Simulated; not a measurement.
**CdO (zincblende type): how the settings move a relaxation**

How sensitive is a relaxation of CdO (zincblende type) to its settings? A reference run comes first, then one run with altered input.

Method: reference: DFT, PBE, PAW with the program's default frozen-core files, scalar-relativistic.

## 1. The starting structure

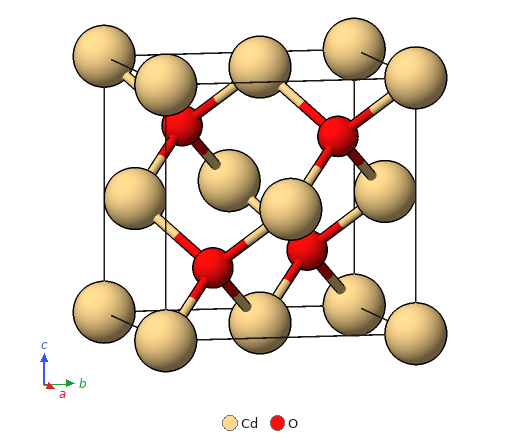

The starting structure, seen slightly off an axis (cadmium orange, oxygen red). Atoms on the faces are drawn again on the opposite ones. The cell drawn here is the conventional one.

Structure file:

```cif
data_structure
_symmetry_space_group_name_H-M 'P 1'
_symmetry_Int_Tables_number 1
_cell_length_a 3.4244
_cell_length_b 3.4244
_cell_length_c 3.4244
_cell_angle_alpha 60.000
_cell_angle_beta 60.000
_cell_angle_gamma 60.000
_cell_volume 28.39
loop_
_atom_site_label
_atom_site_type_symbol
_atom_site_fract_x
_atom_site_fract_y
_atom_site_fract_z
_atom_site_occupancy
Cd1 Cd 0.00000 0.00000 0.00000 1
O1 O 0.25000 0.25000 0.25000 1
```

## 2. Baseline

The input, input.yaml:

```yaml
crystal:
  lattice:
    - [0.0, 2.4213926965, 2.4213926965]
    - [2.4213926965, 0.0, 2.4213926965]
    - [2.4213926965, 2.4213926965, 0.0]
  atoms:
    - { symbol: Cd, position: [0.0, 0.0, 0.0] }
    - { symbol: O, position: [0.25, 0.25, 0.25] }
kpoints:
  mp_grid: { grid: [13, 13, 13] }
scf:
  occupations: { method: fermi_dirac, width: 0.05 }
hamiltonian:
  xc: pbe
  pseudopotentials: { kind: paw }
output:
  forces: true
  stress: true
relax:
  f_tol: 0.005
  max_steps: 80
  cell: {}
```

Started as:

```sh
dft run input.yaml --threads 1 --pin off --max-ram 2048MiB --backend cpu --events-out ev --progress --plain --runs-dir out
```

The main lines of its log:

```text
[...]
Basis set: ecut = 420 eV, 537 PW (Γ), exchange–correlation on 48×48×48 points (8 copies of the dense FFT grid, shifted against one another)
[...]
k-points: 84 of 2197 (time reversal used)
[...]
SCF iter   1: F=—  HF=-8821.061361 eV  |F-HF|=—  |Δ(HF+E_count)|=         —  Δρ=3.15e-3  dr2=2.26e-3  ethr=1.77e-3  ⟨swp⟩=5.9  Hψ=6473  notcnv=0
preconditioner: auto → none  [insulator: Δε(μ)=0.458 eV  Ē_g=15.482 eV  σ=0.050 eV  W_gap=0.94  n_scr=14 (ndim 8)  ℏωp=29.6 eV  f_vac=0.076  D(μ)=0.02/eV (n_scr^D=0)  ε∞_Penn≈4.6]
SCF iter   2: F=—  HF=-8821.062133 eV  |F-HF|=—  |Δ(HF+E_count)|=   7.71e-4  Δρ=2.52e-3  dr2=1.54e-3  ethr=8.69e-6  ⟨swp⟩=2.0  Hψ=3074  notcnv=0
[...]
relax step   1: F+E_penalty+E_count = -8821.06187962 eV  Δ(F+E_penalty+E_count) = +0.000e0 eV  max|allowed force component| = 4.742e-17 eV/Å  Δτ_max = 0.0000 Å  P = +24.405 GPa  Ω = 28.394 Å³  (6 SCF iters, dr2 threshold 1.00e-7 eV, accepted)
[...]
Basis set: ecut = 420 eV, 609 PW (Γ), exchange–correlation on 48×48×48 points (8 copies of the dense FFT grid, shifted against one another)
[...]
relax step   2: F+E_penalty+E_count = -8821.37834450 eV  Δ(F+E_penalty+E_count) = -3.165e-1 eV  max|allowed force component| = 9.830e-18 eV/Å  Δτ_max = 0.0000 Å  P = +2.417 GPa  Ω = 32.706 Å³  energy of the carried Pulay correction = -1.158e-2 eV  (6 SCF iters
[...]
Basis set: ecut = 420 eV, 645 PW (Γ), exchange–correlation on 48×48×48 points (8 copies of the dense FFT grid, shifted against one another)
[...]
relax step   3: F+E_penalty+E_count = -8821.38195380 eV  Δ(F+E_penalty+E_count) = -3.609e-3 eV  max|allowed force component| = 2.313e-18 eV/Å  Δτ_max = 0.0000 Å  P = +0.485 GPa  Ω = 33.260 Å³  energy of the carried Pulay correction = -1.295e-2 eV  (5 SCF iters
[...]
relax step   4: F+E_penalty+E_count = -8821.38182719 eV  Δ(F+E_penalty+E_count) = +1.266e-4 eV  max|allowed force component| = 9.830e-18 eV/Å  Δτ_max = 0.0000 Å  P = +0.014 GPa  Ω = 33.402 Å³  energy of the carried Pulay correction = -1.330e-2 eV  (5 SCF iters
Basis set: ecut = 420 eV, 645 PW (Γ), exchange–correlation on 50×50×50 points (8 copies of the dense FFT grid, shifted against one another)
[...]
relax step   5: F+E_penalty+E_count = -8821.41163936 eV  Δ(F+E_penalty+E_count) = -2.981e-2 eV  max|allowed force component| = 8.674e-18 eV/Å  Δτ_max = 0.0000 Å  P = +1.235 GPa  Ω = 33.402 Å³  stress off target by 1.24e0 GPa  SCF on the basis re-selected at th
[...]
relax step   6: F+E_penalty+E_count = -8821.41225846 eV  Δ(F+E_penalty+E_count) = -6.191e-4 eV  max|allowed force component| = 8.674e-18 eV/Å  Δτ_max = 0.0000 Å  P = +0.158 GPa  Ω = 33.778 Å³  energy of the carried Pulay correction = -1.002e-3 eV  (5 SCF iters
[...]
SCF iter   6: F=-8821.413293 eV  HF=-8821.413293 eV  |F-HF|=6.18e-11  |Δ(HF+E_count)|=   6.30e-9  Δρ=2.78e-7  dr2=8.01e-12  ethr=1.00e-12  ⟨swp⟩=3.7  Hψ=6199  notcnv=0
[...]
relax step   8: F+E_penalty+E_count = -8821.41329331 eV  Δ(F+E_penalty+E_count) = -1.162e-3 eV  max|allowed force component| = 1.503e-17 eV/Å  Δτ_max = 0.0000 Å  P = +0.013 GPa  Ω = 33.834 Å³  stress off target by 1.32e-2 GPa  SCF on the basis re-selected at t
[...]
SCF converged after 6 iterations
Free energy (F): -8821.413293 eV
[...]
E sigma→0 (E₀):  -8821.413165 eV
[...]
Fermi energy:    8.453313 eV
[...]
  P = ⅓ Tr σ = 0.0132 GPa (0.132 kbar)
--- Relaxed structure (6 steps of the walk, 6 accepted, 2 SCFs on fresh bases) ---
[...]
```

Run time: 21 s. Hardware: 1 thread of Arm Neoverse V2, shared host; peak memory 0.34 GiB.

## 3. Variant: xc rpbe

Edit input.yaml of step 2 so:

```diff
@@ -13,3 +13,3 @@
 hamiltonian:
-  xc: pbe
+  xc: rpbe
   pseudopotentials: { kind: paw }
```

Started as:

```sh
dft run input.yaml --threads 1 --pin off --max-ram 2048MiB --backend cpu --events-out ev --progress --plain --runs-dir out
```

Log:

```text
Engine: dft
Pseudopotentials: kind: paw
Pseudopotential: Cd, paw, valence charge 20, recommended cutoff 420 eV (normal)
Pseudopotential: O, paw, valence charge 6, recommended cutoff 420 eV (normal)
Functional definition: RPBE
  parameter kappa = 0.804
  parameter beta = 0.06672455060314922
  exchange = rpbe_x(kappa = kappa, mu = beta*pi^2/3)
  correlation = pbe_c(beta = beta)
Crystal: 2 atoms, lattice volume = 28.394 Å³
Basis set: ecut = 420 eV, 537 PW (Γ), exchange–correlation on 48×48×48 points (8 copies of the dense FFT grid, shifted against one another)
Bands: 17, of which v1, the nominal top of the filled ones, is band 13 counted from 1 (12 counted from 0)
Symmetry: 24 space group operations
Space group: F-43m (ITA 216), of the structure as read, at distance tolerance 3.1e-5 Å
k-points: 84 of 2197 (time reversal used)
Non-local potential: Cd, projectors of the file, l = 0: 3, l = 1: 2, l = 2: 2, l = 3: 1
Non-local potential: O, projectors of the file, l = 0: 2, l = 1: 2, l = 2: 1
PAW form: soft (Blöchl's): semilocal exchange-correlation on the pseudo side does not see the compensation charge
PAW frozen core: Cd, regenerated for the run's functional, and the local potential with it (the file was generated under x = pbe(κ = 0.804, μ = 0.2195149727645171), c = pbe(β = 0.06672455060314922))
PAW frozen core: O, regenerated for the run's functional, and the local potential with it (the file was generated under x = pbe(κ = 0.804, μ = 0.2195149727645171), c = pbe(β = 0.06672455060314922))
PAW one-centre angular grid: Cd, 590 points (default); XC on 64 Gauss nodes
PAW one-centre angular grid: O, 110 points (default); XC on 64 Gauss nodes
Initial density: superposition of atomic densities (neutral atoms: chi_scale 0, normalization atom), corrected by the library's trained network
Initial wavefunctions: pseudopotential atomic-orbital guess
Functional: x = rpbe, c = pbe(β = 0.06672455060314922)
SCF iter   1: F=—  HF=-8830.971512 eV  |F-HF|=—  |Δ(HF+E_count)|=         —  Δρ=7.72e-3  dr2=1.67e-2  ethr=1.77e-3  ⟨swp⟩=5.8  Hψ=6479  notcnv=0
preconditioner: auto → none  [insulator: Δε(μ)=0.547 eV  Ē_g=15.661 eV  σ=0.050 eV  W_gap=0.94  n_scr=14 (ndim 8)  ℏωp=29.6 eV  f_vac=0.076  D(μ)=0.02/eV (n_scr^D=0)  ε∞_Penn≈4.6]
SCF iter   2: F=—  HF=-8830.969583 eV  |F-HF|=—  |Δ(HF+E_count)|=   1.93e-3  Δρ=5.24e-3  dr2=5.18e-3  ethr=6.43e-5  ⟨swp⟩=2.0  Hψ=3188  notcnv=0
SCF iter   3: F=—  HF=-8830.968300 eV  |F-HF|=—  |Δ(HF+E_count)|=   1.28e-3  Δρ=9.58e-4  dr2=2.25e-4  ethr=1.99e-5  ⟨swp⟩=2.0  Hψ=2436  notcnv=0
SCF iter   4: F=—  HF=-8830.968306 eV  |F-HF|=—  |Δ(HF+E_count)|=   6.13e-6  Δρ=4.37e-4  dr2=2.69e-5  ethr=8.65e-7  ⟨swp⟩=1.7  Hψ=1553  notcnv=0
SCF iter   5: F=—  HF=-8830.968380 eV  |F-HF|=—  |Δ(HF+E_count)|=   7.37e-5  Δρ=3.66e-5  dr2=1.61e-7  ethr=1.03e-7  ⟨swp⟩=2.9  Hψ=2194  notcnv=0
SCF iter   6: F=-8830.968380 eV  HF=-8830.968380 eV  |F-HF|=2.76e-9  |Δ(HF+E_count)|=   3.85e-7  Δρ=5.89e-6  dr2=5.45e-9  ethr=3.85e-10  ⟨swp⟩=4.0  Hψ=4608  notcnv=0
SCF 1 converged in 6 iterations: F = -8830.968380 eV  dr2 = 5.45e-9
relax step   1: F+E_penalty+E_count = -8830.96838037 eV  Δ(F+E_penalty+E_count) = +0.000e0 eV  max|allowed force component| = 4.973e-17 eV/Å  Δτ_max = 0.0000 Å  P = +28.685 GPa  Ω = 28.394 Å³  (6 SCF iters, dr2 threshold 1.00e-7 eV, accepted)
Crystal: 2 atoms, lattice volume = 32.752 Å³
Basis set: ecut = 420 eV, 645 PW (Γ), exchange–correlation on 48×48×48 points (8 copies of the dense FFT grid, shifted against one another)
Initial density: handed on by an earlier stage of this run
Initial wavefunctions: those handed on with the density
iter 1 solved again at ethr=1.28e-4 eV; its pass at ethr=3.10e-3 eV (dr2=3.32e-2 eV) is discarded
SCF iter   1: F=—  HF=-8831.397346 eV  |F-HF|=—  |Δ(HF+E_count)|=         —  Δρ=1.08e-2  dr2=3.31e-2  ethr=1.28e-4  ⟨swp⟩=1.0  Hψ=9473  notcnv=0
preconditioner: auto → none  [insulator: Δε(μ)=0.522 eV  Ē_g=14.594 eV  σ=0.050 eV  W_gap=0.95  n_scr=14 (ndim 8)  ℏωp=27.5 eV  f_vac=0.166  D(μ)=0.02/eV (n_scr^D=0)  ε∞_Penn≈4.6]
SCF iter   2: F=—  HF=-8831.394211 eV  |F-HF|=—  |Δ(HF+E_count)|=   3.14e-3  Δρ=6.38e-3  dr2=1.04e-2  ethr=1.27e-4  ⟨swp⟩=2.0  Hψ=2520  notcnv=0
SCF iter   3: F=—  HF=-8831.392770 eV  |F-HF|=—  |Δ(HF+E_count)|=   1.44e-3  Δρ=3.10e-3  dr2=2.12e-3  ethr=4.02e-5  ⟨swp⟩=2.0  Hψ=2451  notcnv=0
SCF iter   4: F=—  HF=-8831.393093 eV  |F-HF|=—  |Δ(HF+E_count)|=   3.24e-4  Δρ=8.57e-4  dr2=2.69e-4  ethr=8.16e-6  ⟨swp⟩=2.6  Hψ=2456  notcnv=0
SCF iter   5: F=—  HF=-8831.393254 eV  |F-HF|=—  |Δ(HF+E_count)|=   1.61e-4  Δρ=2.02e-4  dr2=1.19e-5  ethr=1.03e-6  ⟨swp⟩=2.0  Hψ=2258  notcnv=0
SCF iter   6: F=—  HF=-8831.393271 eV  |F-HF|=—  |Δ(HF+E_count)|=   1.70e-5  Δρ=2.49e-5  dr2=2.03e-7  ethr=4.57e-8  ⟨swp⟩=2.0  Hψ=2242  notcnv=0
SCF iter   7: F=-8831.393271 eV  HF=-8831.393271 eV  |F-HF|=1.00e-8  |Δ(HF+E_count)|=   6.24e-7  Δρ=2.58e-6  dr2=1.62e-9  ethr=7.69e-10  ⟨swp⟩=4.0  Hψ=4632  notcnv=0
SCF 2 converged in 7 iterations: F = -8831.393271 eV  dr2 = 1.62e-9
relax step   2: F+E_penalty+E_count = -8831.39327141 eV  Δ(F+E_penalty+E_count) = -4.249e-1 eV  max|allowed force component| = 2.313e-17 eV/Å  Δτ_max = 0.0000 Å  P = +5.845 GPa  Ω = 32.752 Å³  energy of the carried Pulay correction = -1.043e-2 eV  (7 SCF iters, dr2 threshold 2.00e-7 eV, accepted)
Crystal: 2 atoms, lattice volume = 34.089 Å³
iter 1 solved again at ethr=7.79e-6 eV; its pass at ethr=3.10e-3 eV (dr2=2.03e-3 eV) is discarded
SCF iter   1: F=—  HF=-8831.419808 eV  |F-HF|=—  |Δ(HF+E_count)|=         —  Δρ=2.45e-3  dr2=1.87e-3  ethr=7.79e-6  ⟨swp⟩=1.0  Hψ=8461  notcnv=0
preconditioner: auto → none  [insulator: Δε(μ)=0.544 eV  Ē_g=14.372 eV  σ=0.050 eV  W_gap=0.96  n_scr=14 (ndim 8)  ℏωp=27.0 eV  f_vac=0.162  D(μ)=0.02/eV (n_scr^D=0)  ε∞_Penn≈4.5]
SCF iter   2: F=—  HF=-8831.419542 eV  |F-HF|=—  |Δ(HF+E_count)|=   2.67e-4  Δρ=1.32e-3  dr2=3.59e-4  ethr=7.19e-6  ⟨swp⟩=2.0  Hψ=2185  notcnv=0
SCF iter   3: F=—  HF=-8831.419545 eV  |F-HF|=—  |Δ(HF+E_count)|=   3.79e-6  Δρ=7.96e-4  dr2=1.60e-4  ethr=1.38e-6  ⟨swp⟩=2.0  Hψ=1943  notcnv=0
SCF iter   4: F=—  HF=-8831.419538 eV  |F-HF|=—  |Δ(HF+E_count)|=   7.02e-6  Δρ=2.32e-4  dr2=1.78e-5  ethr=6.16e-7  ⟨swp⟩=2.0  Hψ=2185  notcnv=0
SCF iter   5: F=—  HF=-8831.419545 eV  |F-HF|=—  |Δ(HF+E_count)|=   6.99e-6  Δρ=6.48e-5  dr2=9.39e-7  ethr=6.85e-8  ⟨swp⟩=2.0  Hψ=2036  notcnv=0
SCF iter   6: F=-8831.419547 eV  HF=-8831.419547 eV  |F-HF|=3.57e-8  |Δ(HF+E_count)|=   1.93e-6  Δρ=7.28e-6  dr2=1.46e-8  ethr=7.69e-10  ⟨swp⟩=4.2  Hψ=4726  notcnv=0
SCF 3 converged in 6 iterations: F = -8831.419547 eV  dr2 = 1.46e-8
relax step   3: F+E_penalty+E_count = -8831.41954741 eV  Δ(F+E_penalty+E_count) = -2.628e-2 eV  max|allowed force component| = 1.590e-17 eV/Å  Δτ_max = 0.0000 Å  P = +1.284 GPa  Ω = 34.089 Å³  energy of the carried Pulay correction = -1.334e-2 eV  (6 SCF iters, dr2 threshold 2.00e-7 eV, accepted)
[... 9 lines left out ...]
relax step   4: F+E_penalty+E_count = -8831.42038022 eV  Δ(F+E_penalty+E_count) = -8.328e-4 eV  max|allowed force component| = 9.252e-18 eV/Å  Δτ_max = 0.0000 Å  P = +0.076 GPa  Ω = 34.485 Å³  energy of the carried Pulay correction = -1.418e-2 eV  (5 SCF iters, dr2 threshold 2.00e-7 eV, accepted)
[... 9 lines left out ...]
relax step   5: F+E_penalty+E_count = -8831.42033334 eV  Δ(F+E_penalty+E_count) = +4.688e-5 eV  max|allowed force component| = 1.041e-17 eV/Å  Δτ_max = 0.0000 Å  P = +0.002 GPa  Ω = 34.511 Å³  energy of the carried Pulay correction = -1.423e-2 eV  (5 SCF iters, dr2 threshold 1.45e-8 eV, accepted)
[... 13 lines left out ...]
relax step   6: F+E_penalty+E_count = -8831.45894043 eV  Δ(F+E_penalty+E_count) = -3.861e-2 eV  max|allowed force component| = 1.503e-17 eV/Å  Δτ_max = 0.0000 Å  P = +1.533 GPa  Ω = 34.511 Å³  stress off target by 1.53e0 GPa  SCF on the basis re-selected at this cell (its energy is not comparable with the rows above)  (8 SCF iters)
[... 11 lines left out ...]
relax step   7: F+E_penalty+E_count = -8831.46056117 eV  Δ(F+E_penalty+E_count) = -1.621e-3 eV  max|allowed force component| = 1.720e-17 eV/Å  Δτ_max = 0.0000 Å  P = +0.212 GPa  Ω = 35.043 Å³  energy of the carried Pulay correction = -1.249e-3 eV  (5 SCF iters, dr2 threshold 2.00e-7 eV, accepted)
[... 9 lines left out ...]
relax step   8: F+E_penalty+E_count = -8831.46033069 eV  Δ(F+E_penalty+E_count) = +2.305e-4 eV  max|allowed force component| = 9.252e-18 eV/Å  Δτ_max = 0.0000 Å  P = -0.055 GPa  Ω = 35.157 Å³  energy of the carried Pulay correction = -1.536e-3 eV  (5 SCF iters, dr2 threshold 1.13e-7 eV, accepted)
[... 7 lines left out ...]
relax step   9: F+E_penalty+E_count = -8831.46039454 eV  Δ(F+E_penalty+E_count) = -6.385e-5 eV  max|allowed force component| = 1.503e-17 eV/Å  Δτ_max = 0.0000 Å  P = +0.000 GPa  Ω = 35.133 Å³  energy of the carried Pulay correction = -1.476e-3 eV  (3 SCF iters, dr2 threshold 7.60e-9 eV, accepted)
iter 1 solved again at ethr=6.68e-8 eV; its pass at ethr=3.10e-3 eV (dr2=1.74e-5 eV) is discarded
SCF iter   1: F=—  HF=-8831.461548 eV  |F-HF|=—  |Δ(HF+E_count)|=         —  Δρ=1.80e-4  dr2=1.02e-6  ethr=6.68e-8  ⟨swp⟩=3.0  Hψ=10010  notcnv=0
preconditioner: auto → none  [insulator: Δε(μ)=0.546 eV  Ē_g=14.204 eV  σ=0.050 eV  W_gap=0.96  n_scr=14 (ndim 8)  ℏωp=26.6 eV  f_vac=0.164  D(μ)=0.02/eV (n_scr^D=0)  ε∞_Penn≈4.5]
SCF iter   2: F=—  HF=-8831.461810 eV  |F-HF|=—  |Δ(HF+E_count)|=   2.62e-4  Δρ=9.03e-5  dr2=6.23e-7  ethr=3.91e-9  ⟨swp⟩=2.0  Hψ=2186  notcnv=0
SCF iter   3: F=—  HF=-8831.461856 eV  |F-HF|=—  |Δ(HF+E_count)|=   4.57e-5  Δρ=5.45e-5  dr2=3.33e-7  ethr=2.40e-9  ⟨swp⟩=2.0  Hψ=2185  notcnv=0
SCF iter   4: F=—  HF=-8831.461871 eV  |F-HF|=—  |Δ(HF+E_count)|=   1.53e-5  Δρ=6.11e-6  dr2=2.63e-9  ethr=1.28e-9  ⟨swp⟩=2.0  Hψ=2185  notcnv=0
SCF iter   5: F=—  HF=-8831.461871 eV  |F-HF|=—  |Δ(HF+E_count)|=   1.68e-7  Δρ=1.82e-6  dr2=3.05e-10  ethr=1.01e-11  ⟨swp⟩=2.0  Hψ=2185  notcnv=0
SCF iter   6: F=-8831.461871 eV  HF=-8831.461871 eV  |F-HF|=6.55e-11  |Δ(HF+E_count)|=   8.75e-9  Δρ=2.68e-7  dr2=7.83e-12  ethr=1.00e-12  ⟨swp⟩=3.6  Hψ=6193  notcnv=0
SCF 10 converged in 6 iterations: F = -8831.461871 eV  dr2 = 7.83e-12
relax step  10: F+E_penalty+E_count = -8831.46187124 eV  Δ(F+E_penalty+E_count) = -1.477e-3 eV  max|allowed force component| = 1.735e-17 eV/Å  Δτ_max = 0.0000 Å  P = +0.009 GPa  Ω = 35.133 Å³  stress off target by 8.57e-3 GPa  SCF on the basis re-selected at this cell (its energy is not comparable with the rows above)  (6 SCF iters)
basis re-selected at this cell: Δ(F+E_penalty+E_count) = -1.477e-3 eV, ΔP = +0.008 GPa vs the last step (what re-selecting the basis moved, of the pressure what is left beyond the Pulay correction that the steps carried, after the strain that the cell walked since its last selection, with what the two solves' SCF thresholds leave and, on support functions, any second-order correction that the steps lacked; it is no measure of the basis error at this ecutwfc). This SCF's stress stands 8.57e-3 GPa from its target on what of the cell is left free (relax.cell.stress_tol is 5.00e-2 GPa) and its largest allowed force component is 1.73e-17 eV/Å (relax.f_tol is 5.00e-3 eV/Å): within both
SCF converged after 6 iterations
Free energy (F): -8831.461871 eV
Harris-Foulkes:  -8831.461871 eV  (|F-HF|=6.55e-11)
Internal energy: -8831.461612 eV  (E = F + TS)
E sigma→0 (E₀):  -8831.461742 eV
Entropy (-TS):   -0.000259 eV (-0.130 meV/atom)
Fermi energy:    8.082481 eV
--- Per-component energies (eV) ---
  E_band       = -467.670193
  E_kinetic    = 677.871457
  E_local      = -3771.632980  (includes V_loc(G=0)·N_el)
  E_nonlocal   = 81.375829
  E_hartree    = 1717.985604
  E_xc         = -250.028671
  E_vxc        = -314.195804  (∫ρ·V_xc dr)
  E_paw        = -4252.107839  (= ΣΔE_a)
  E_vpaw       = -577.062222  (= ΣTr[D̂ρ^β])
  E_aug_tail   = 0.002314  (compensation charges beyond the density's cutoff)
  E_ewald      = -3034.794246
  E_core_change = -0.133081  (= ΣΔE_core)
  E_smearing   = -0.000259  (= −TS)
  E_closure    = 0.000000  (closes the sum)
  Σ components = -8831.461871   (vs F -8831.461871, Δ=0.00e0)
--- Forces (eV/Å), atoms counted from 1 ---
  atom   1  Cd    -0.00000000    -0.00000000    -0.00000000
  atom   2  O     -0.00000000    -0.00000000    -0.00000000
  max |Σ_I F_I| component: 1.13e-16 eV/Å
--- Stress (GPa, compression-positive) ---
        0.008571      -0.000000      -0.000000
       -0.000000       0.008571       0.000000
       -0.000000       0.000000       0.008571
  P = ⅓ Tr σ = 0.0086 GPa (0.086 kbar)
--- Relaxed structure (8 steps of the walk, 8 accepted, 2 SCFs on fresh bases) ---
  F+E_penalty+E_count = -8831.46187124 eV   max|allowed force component| = 1.735e-17 eV/Å   (the final SCF, on the basis selected at the relaxed cell)
  cell:  # Å, volume = 35.1335 Å³
    - [1.837766933956311e-33, 2.599542941078072, 2.599542941078072]
    - [2.599542941078072, 2.3033943622734294e-33, 2.599542941078072]
    - [2.599542941078072, 2.599542941078072, 4.0437835124401966e-33]
  atoms:
    - { symbol: Cd, position: [-4.6562934211637665e-34, 4.457448150509086e-34, 4.62315254272132e-34] }
    - { symbol: O, position: [0.25, 0.25, 0.25] }
```

It took 26 s on 1 thread of Arm Neoverse V2, shared host; peak memory 0.34 GiB.

After a change of functional the difference of the totals has no physical meaning; the final volume goes from 33.83 to 35.13 Å³.

## 4. Comparison

```
       run     ending   energy change  pressure (GPa)  gap (eV)  force (eV/Å)  cycles  time
 reference  converged               -             0.0      0.00          0.00      45  21 s
1: xc rpbe  converged  not comparable             0.0      0.00          0.00      56  26 s
```

**Reading.** Total energies don't compare across a change of functional; the final volume goes from 33.83 to 35.13 Å³. Semilocal functionals close small gaps, so the missing gap need not be the real solid's.
